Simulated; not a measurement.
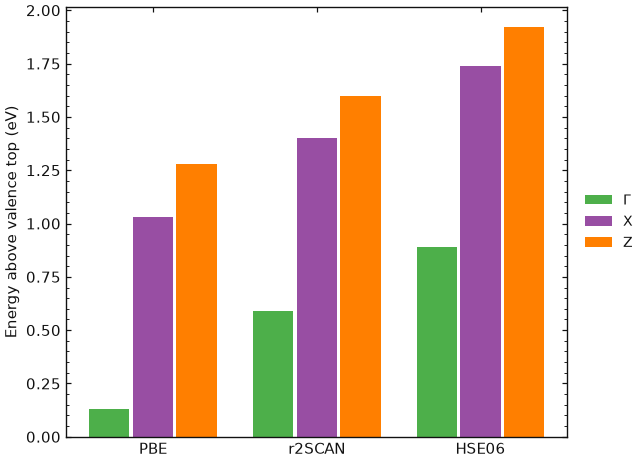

Lowest conduction level at each named k point, counted from the valence-band top at Γ, by several methods on one cell of AlIn₃As₄ (ordered alloy on zincblende lattice), space group P-4m2 (No. 115), 8 atoms in the cell, relaxed with r2SCAN; a = 4.239 Å, c = 11.996 Å (tetragonal axes). All runs are without spin-orbit coupling and carry no moments.

Question: Does HSE06 shift these levels rigidly from PBE?

Answer: The shifts are +0.76 eV at Γ, +0.71 eV at X and +0.64 eV at Z, and at points that aren't plotted +0.71 eV (R), +0.58 eV (M) and +0.63 eV (A): over the named points that both runs hold, a spread of 0.18 eV on a mean of 0.67 eV, so one shift describes them only roughly.

Question: How do the methods rank at Γ?

Answer: From low to high: PBE 0.13, r2SCAN 0.59, HSE06 0.89 eV.

Question: Do the methods agree on which of these conduction levels is lowest?

Answer: Yes: all put it at Γ.

| method | program | Γ (eV) | X (eV) | Z (eV) |
| --- | --- | --- | --- | --- |
| PBE | unnamed code | 0.13 | 1.03 | 1.28 |
| r2SCAN | unnamed code | 0.59 | 1.40 | 1.60 |
| HSE06 | unnamed code | 0.89 | 1.74 | 1.92 |

Settings. PBE: built-in PAW set, 6×6×2 k mesh, 420 eV cutoff, Fermi-Dirac smearing of 0.02 eV. r2SCAN: built-in PAW set, 6×6×2 k mesh, 500 eV cutoff, Fermi-Dirac smearing of 0.02 eV. HSE06: built-in PAW set, 4×4×2 k mesh, 420 eV cutoff, Fermi-Dirac smearing of 0.02 eV.

Spin-orbit coupling is left out, which matters for In and As. The cell was built by a generator and needn't be a form met in nature. LDA, GGA and most meta-GGA functionals understate gaps. r2SCAN and HSE06: the PAW data sets were made with another functional. HSE06: the k mesh is thin for exact exchange.

Wall time of the runs with 8 atoms in the input: r2SCAN single point, 17 s; PBE band structure, 21 s; HSE06 single point, 2.8 min. They ran on 4 threads of Arm Neoverse V2. Launch command: `dft run input.yaml --threads 4 --pin off --max-ram 6451MiB --backend cpu --events-out ev --progress --plain --runs-dir out`. The times give a sense of scale, and aren't a controlled comparison. The hosts were shared, so the times are rough. The program was a development build.
